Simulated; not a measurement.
# CsI: single-point calculation

The run: single-point calculation of CsI (2 atoms in the cell). Method and program: DFT PBEsol, scalar-relativistic, plane waves, PAW, no spin polarisation.

It belongs to a series of runs on one base structure; here: volume 47.902 Å³/atom. Figures and captions count atoms from 1; the log counts them from 0 in places.

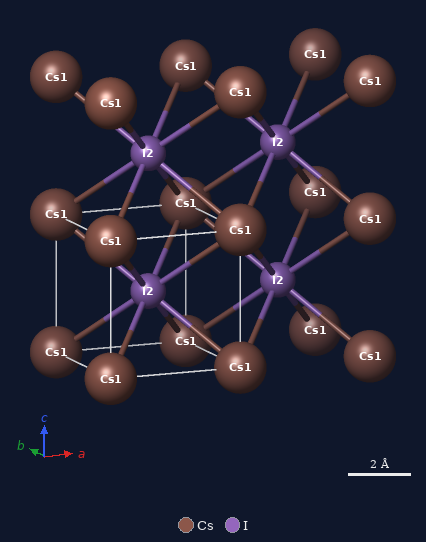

**Figure 1.** The structure (ball-and-stick view of the cell of the calculation, repeated 2 × 1 × 2, seen slightly off an axis; atoms are numbered from 1 in the order of the input). Near neighbours in the crystal (not all of them lie inside the picture): Cs has 8 I at 3.96 Å; I has 8 Cs at 3.96 Å.

Input:
```yaml
crystal:
  lattice:
    - [4.5757544895, 0.0, 0.0]
    - [0.0, 4.5757544895, 0.0]
    - [0.0, 0.0, 4.5757544895]
  atoms:
    - { symbol: Cs, position: [0.0, 0.0, 0.0] }
    - { symbol: I, position: [0.5, 0.5, 0.5] }
basis:
  ecutwfc: 420
  ecutrho_ratio: 4
kpoints:
  mp_grid: { grid: [8, 8, 8] }
hamiltonian:
  xc: pbesol
scf:
  occupations: { method: gaussian, width: 0.05 }
output:
  forces: true
  stress: true
  eigenvalues: true
```

Run on 8 threads of Arm Neoverse V2, 24 GiB of memory available, shared host.

Launched with:
```bash
dft run input.yaml --threads 8 --pin off --max-ram 15360MiB --backend cpu --events-out ev --progress --plain --runs-dir out
```

Log:
```
Engine: dft, aarch64-unknown-linux-gnu
Pseudopotentials: kind: paw
Pseudopotential: Cs, paw, valence charge 9, recommended cutoff 420 eV (normal), Cs.paw
Pseudopotential: I, paw, valence charge 17, recommended cutoff 420 eV (normal), I.paw
Functional definition: PBEsol
  exchange = pbesol_x
  correlation = pbesol_c
Crystal: 2 atoms, lattice volume = 95.805 Å³
Basis set: ecut = 420 eV, 1863 PW (Γ), exchange–correlation on 64×64×64 points (8 copies of the dense FFT grid, shifted against one another)
Bands: 17, of which v1, the nominal top of the filled ones, is band 13 counted from 1 (12 counted from 0)
Symmetry: 48 space group operations
Space group: Pm-3m (ITA 221), of the structure as read, at distance tolerance 4.6e-5 Å
k-points: 35 of 512
Non-local potential: Cs, projectors of the file, l = 0: 3, l = 1: 2, l = 2: 2, l = 3: 2
Non-local potential: I, projectors of the file, l = 0: 2, l = 1: 2, l = 2: 2, l = 3: 2
PAW form: soft (Blöchl's): semilocal exchange-correlation on the pseudo side does not see the compensation charge
PAW frozen core: Cs, regenerated for the run's functional, and the local potential with it (the file was generated under x = pbe(κ = 0.804, μ = 0.2195149727645171), c = pbe(β = 0.06672455060314922))
PAW frozen core: I, regenerated for the run's functional, and the local potential with it (the file was generated under x = pbe(κ = 0.804, μ = 0.2195149727645171), c = pbe(β = 0.06672455060314922))
PAW one-centre angular grid: Cs, 194 points (default); XC on 64 Gauss nodes
PAW one-centre angular grid: I, 590 points (default); XC on 64 Gauss nodes
Initial density: superposition of atomic densities (neutral atoms: chi_scale 0, normalization atom), corrected by the library's trained network
Initial wavefunctions: pseudopotential atomic-orbital guess
Functional: x = pbesol(κ = 0.804, μ = 0.12345679012345678), c = pbesol(β = 0.046)
SCF iter   1: F=—  HF=-13021.164940 eV  |F-HF|=—  |Δ(HF+E_count)|=         —  Δρ=1.57e-3  dr2=2.93e-3  ethr=1.77e-3  ⟨swp⟩=8.4  Hψ=3505  notcnv=0
preconditioner: auto → Resta (q_TF=auto, 2.195 Å⁻¹)  ε∞=2.7  [insulator: Δε(μ)=3.687 eV  Ē_g=10.746 eV  σ=0.050 eV  W_gap=1.00  n_scr=18 (ndim 8)  ℏωp=14.2 eV  f_vac=0.026  D(μ)=0.00/eV (n_scr^D=0)  ε∞_Penn≈2.7]
SCF iter   2: F=—  HF=-13021.165272 eV  |F-HF|=—  |Δ(HF+E_count)|=   3.31e-4  Δρ=8.67e-4  dr2=8.03e-4  ethr=1.13e-5  ⟨swp⟩=2.7  Hψ=1344  notcnv=0
SCF iter   3: F=—  HF=-13021.165723 eV  |F-HF|=—  |Δ(HF+E_count)|=   4.52e-4  Δρ=1.78e-4  dr2=3.41e-5  ethr=3.09e-6  ⟨swp⟩=2.0  Hψ=840  notcnv=0
SCF iter   4: F=—  HF=-13021.165773 eV  |F-HF|=—  |Δ(HF+E_count)|=   4.99e-5  Δρ=2.42e-5  dr2=6.27e-7  ethr=1.31e-7  ⟨swp⟩=2.0  Hψ=844  notcnv=0
iter 5 did not close the SCF: its close was put off for the readings that it lacked (scf_convergence_deferred on its scf_iter line)
SCF iter   5: F=-13021.165775 eV  HF=-13021.165775 eV  |F-HF|=5.21e-8  |Δ(HF+E_count)|=   1.41e-6  Δρ=8.70e-6  dr2=7.34e-8  ethr=2.41e-9  ⟨swp⟩=2.0  Hψ=1050  notcnv=0
SCF iter   6: F=-13021.165775 eV  HF=-13021.165775 eV  |F-HF|=1.94e-9  |Δ(HF+E_count)|=   9.55e-9  Δρ=1.34e-6  dr2=2.34e-9  ethr=2.82e-10  ⟨swp⟩=5.1  Hψ=3172  notcnv=0
SCF 1 converged in 6 iterations: F = -13021.165775 eV  dr2 = 2.34e-9
  greatest PAW one-centre occupation: 0.999 electrons in one spin orbital (limit 2), on the I atom at site 1 (counted from 0), in its partial waves of l = 2
```

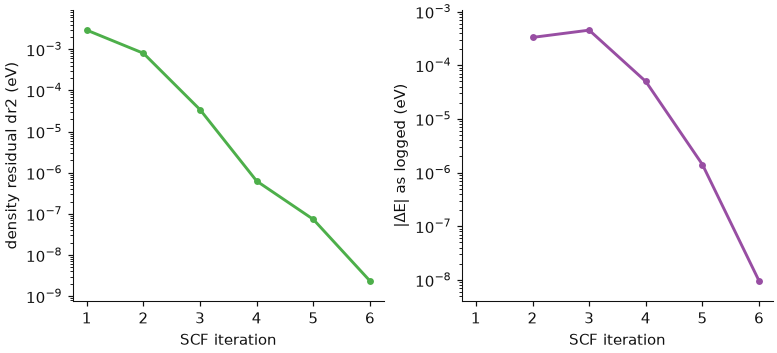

**Figure 2.** Convergence of the self-consistent field: density residual dr2 and size of the energy change against the SCF iteration. The residual falls at every step.

```
SCF converged after 6 iterations
Free energy (F): -13021.165775 eV
Harris-Foulkes:  -13021.165775 eV  (|F-HF|=1.94e-9)
Internal energy: -13021.165775 eV  (E = F + TS)
E sigma→0 (E₀):  -13021.165775 eV
Fermi energy:    5.658752 eV
--- Per-component energies (eV) ---
  E_band       = -438.391387
  E_kinetic    = 331.773559
  E_local      = -2456.886480  (includes V_loc(G=0)·N_el)
  E_nonlocal   = -57.124523
  E_hartree    = 1219.461522
  E_xc         = -300.209931
  E_vxc        = -255.055041  (∫ρ·V_xc dr)
  E_paw        = -9720.786821  (= ΣΔE_a)
  E_vpaw       = -440.024362  (= ΣTr[D̂ρ^β])
  E_aug_tail   = 0.000021  (compensation charges beyond the density's cutoff)
  E_ewald      = -2037.949424
  E_core_change = 0.556302  (= ΣΔE_core)
  E_smearing   = -0.000000  (= −TS)
  E_closure    = 0.000000  (closes the sum)
  Σ components = -13021.165775   (vs F -13021.165775, Δ=0.00e0)
--- Forces (eV/Å), atoms counted from 1 ---
  atom   1  Cs    -0.00000000     0.00000000     0.00000000
  atom   2  I      0.00000000     0.00000000     0.00000000
  max |Σ_I F_I| component: 8.35e-30 eV/Å
--- Stress (GPa, compression-positive) ---
       -0.515628       0.000000       0.000000
        0.000000      -0.515628       0.000000
        0.000000       0.000000      -0.515628
  P = ⅓ Tr σ = -0.5156 GPa (-5.156 kbar)
--- Band table (eV; the first three rows and the last of 35) ---
  k-point 0: bands = ["-39.0553", "-39.0553", "-39.0553", "-39.0538", "-39.0538", "-16.5426", "-6.8754", "-3.2233", "-3.2233", "-3.2233", "3.7215", "3.7215", "3.7215", "7.5070", "7.9187", "7.9187", "11.5654"]
  k-point 1: bands = ["-39.0553", "-39.0553", "-39.0553", "-39.0539", "-39.0538", "-16.5390", "-6.8762", "-3.2485", "-3.2140", "-3.2140", "3.4249", "3.7003", "3.7003", "7.8634", "8.0120", "8.2658", "11.4947"]
  k-point 2: bands = ["-39.0553", "-39.0553", "-39.0553", "-39.0539", "-39.0538", "-16.5304", "-6.8791", "-3.3034", "-3.1914", "-3.1914", "2.8568", "3.6480", "3.6480", "8.2828", "8.6439", "9.1622", "11.4266"]
  k-point 34: bands = ["-39.0553", "-39.0553", "-39.0553", "-39.0536", "-39.0536", "-16.4753", "-6.6044", "-3.4772", "-3.4772", "-3.4772", "2.4986", "2.4986", "2.4986", "10.8609", "10.8609", "10.8609", "11.6072"]
```

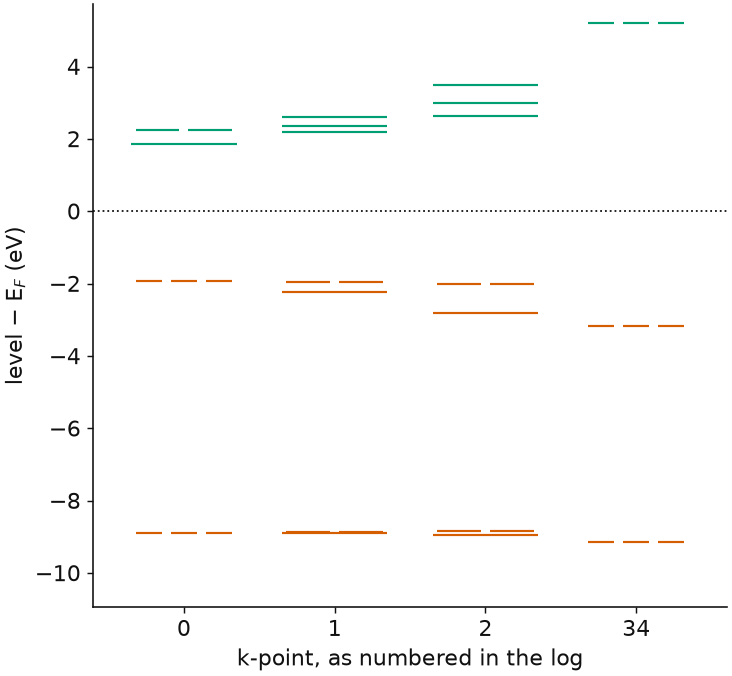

**Figure 3.** Kohn–Sham levels near the Fermi level (dotted) at the few k-points that the log prints; levels within 0.02 eV of each other stand side by side. Among these points the highest filled and lowest empty levels are 3.79 eV apart; the gap on the full mesh, 3.70 eV, has an edge at a point that isn't printed.

Results in brief:

```json
{"quantity": "outcome", "value": "converged"}
{"quantity": "space group (tolerance 0.01 Å)", "value": "Pm-3m (221)"}
{"quantity": "electrons treated", "value": "26"}
{"quantity": "free energy", "value": "−13021.1658 eV"}
{"quantity": "Fermi energy", "value": "5.659 eV"}
{"quantity": "gap on the k-point mesh", "value": "3.70 eV"}
{"quantity": "pressure", "value": "−0.52 GPa"}
{"quantity": "largest force (length of the vector)", "value": "under 0.001 eV/Å"}
{"quantity": "wall time", "value": "0.61 s (CPU time 3.3 s)"}
{"quantity": "peak memory", "value": "0.46 GiB"}
```
